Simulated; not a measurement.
In$_{31}$GeAs$_{32}$: several calculations on one system

## 1. Relaxation

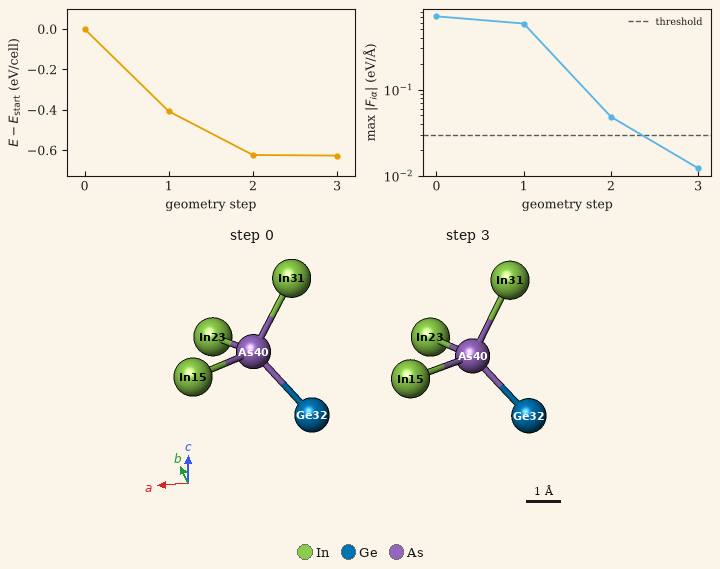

First and last geometry of a relaxation of a defect cell of composition In$_{31}$GeAs$_{32}$ (cell charge +1), with the history of the run. A ball-and-stick model of the atoms within 4.2 Å of the atom that moves most (axes of the cell of the calculation (origin shifted)), seen from a free direction.

These are results of an electronic-structure code, DFT, PBEsol, PAW, plane waves, not measurements. Settings: plane-wave cutoff 420 eV; k-point mesh 1 × 1 × 1; mesh shifted by (0.25, 0.25, 0.25); no spin polarisation; atoms relaxed in a fixed cell; force threshold 0.03 eV/Å; at most 80 steps.

> Did the run converge, and what did it change?

It converged. As40 moves most: 0.16 Å along [−2 −2 −3]. By element the largest moves are As 0.16 Å, In 0.09 Å, Ge 0.04 Å. The cell doesn't change. Among the contacts that change: Ge32–As40 2.615 → 2.494 Å, In31–As40 2.633 → 2.684 Å, In23–As40 2.664 → 2.684 Å, In15–As40 2.672 → 2.684 Å. Among the angles between lasting bonds that change: In23–As40–In31 110.1° → 107.2°, In15–As40–Ge32 109.2° → 111.7°. Over 3 geometry steps the energy falls by 0.626 eV per cell of the calculation. Largest force component: 0.71 eV/Å at the start, 0.012 eV/Å at the end. Cost: 8.2 s on 1 × NVIDIA GB300 Max-Q with 8 threads of Arm Neoverse-V2, peak memory 2.5 GiB.

```
step  E − E(0), meV/atom  largest force component, eV/Å
   0                0.00                         0.7084
   1               -6.36                         0.5846
   2               -9.74                         0.0483
   3               -9.79                         0.0122
```

Limits of the set-up: the cell is charged, on a uniform background, and energies carry no finite-size correction.

## 2. Relaxation

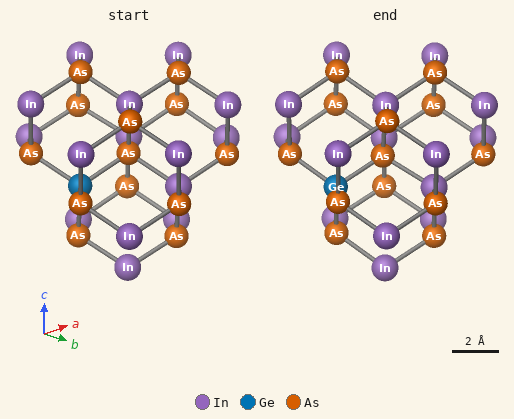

The structure of a defect cell of composition In31GeAs32 before (left) and after (right) a relaxation, at one scale.

Style: ball-and-stick. Shown: the atoms within 5.8 Å of the atom that moves most (axes of the cell of the calculation (origin shifted)), from a free direction.

The calculation used DFT, PBEsol, PAW, plane waves. Settings: plane-wave cutoff 420 eV; k-point mesh 1 × 1 × 1; mesh shifted by (0.25, 0.25, 0.25); collinear spin; atoms relaxed in a fixed cell; force threshold 0.03 eV/Å; at most 80 steps.

Summarise the run.

The energy falls by 0.510 eV per cell of the calculation in 3 geometry steps. The largest force component goes from 0.69 to 0.017 eV/Å. The atom that moves furthest is an As atom (0.17 Å along [−2 −2 −3]). By element the largest moves are As 0.17 Å, In 0.10 Å, Ge 0.08 Å. The cell stays as it was. Among the contacts that change: As–Ge 2.659 → 2.514 Å, As–Ge 2.639 → 2.514 Å, As–Ge 2.619 → 2.515 Å, As–In 2.708 → 2.636 Å. Bond angles that change, for instance: As–In–As 107.5° → 111.6°, In–As–In 110.1° → 106.9°, As–Ge–As 108.1° → 111.1°.

## 3. Defect

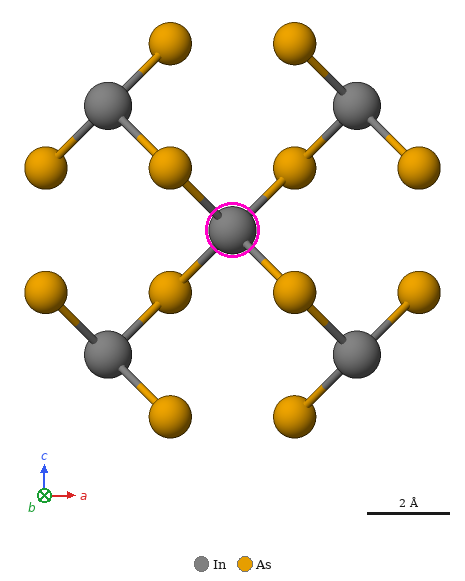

Perfect InAs. A ball-and-stick model of the atoms within 6.0 Å of one point, in a slice 3.4 Å thick across the line of sight, seen along the b axis.

The calculation used DFT, PBEsol, PAW, plane waves. (plane-wave cutoff 420 eV; k-point mesh 1 × 1 × 1; mesh shifted by (0.25, 0.25, 0.25); no spin polarisation) Fermi-Dirac smearing of 0.01 eV. A uniform background neutralises the charged cell. The axes drawn are those of the host's conventional cell.

An indium atom is replaced by germanium at the ringed place, in charge state +1. The supercell has 64 sites, and the atoms are relaxed at the host's cell.

**How do the neighbours respond?**

In the host the In atom has 4 As at 2.64 Å; the Ge atom ends with 4 As at 2.49 Å. Of the host's atoms, an arsenic atom moves furthest from its site, by 0.15 Å.

The relaxed defect, seen from the same direction:

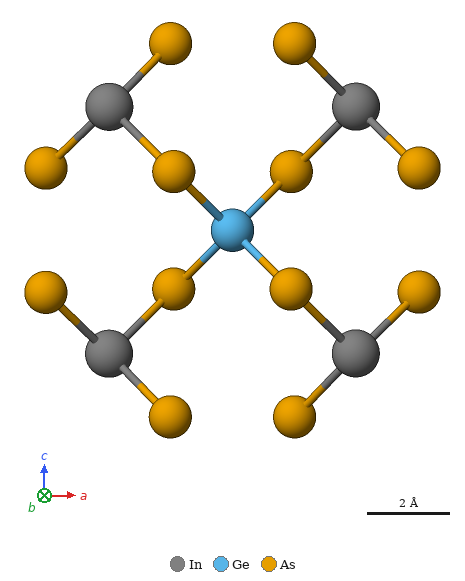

Limits of the set-up: the cell is charged, on a uniform background, and energies carry no finite-size correction.

## 4. Defect

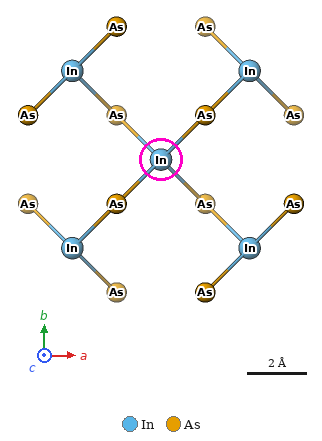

Perfect InAs. A ball-and-stick model of the atoms within 5.4 Å of one point, in a slice 5.0 Å thick across the line of sight, seen along the c axis.

Theory: DFT, PBEsol, PAW, plane waves. (plane-wave cutoff 420 eV; k-point mesh 1 × 1 × 1; mesh shifted by (0.25, 0.25, 0.25); collinear spin) Fermi-Dirac smearing of 0.01 eV. The axes drawn are those of the host's conventional cell.

An indium atom is replaced by germanium at the ringed place, in charge state 0. The supercell has 64 sites, and the atoms are relaxed at the host's cell.

### Predict the relaxed surroundings of the defect.

In the host the In atom has 4 As at 2.64 Å; the Ge atom ends with 4 As at 2.51 to 2.52 Å. Of the host's atoms, an arsenic atom moves furthest from its site, by 0.16 Å. The cell's net moment is 0.97 μB.

The relaxed defect, seen from the same direction:

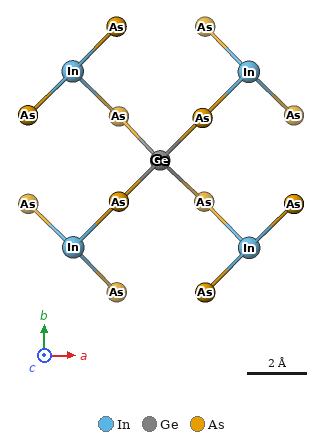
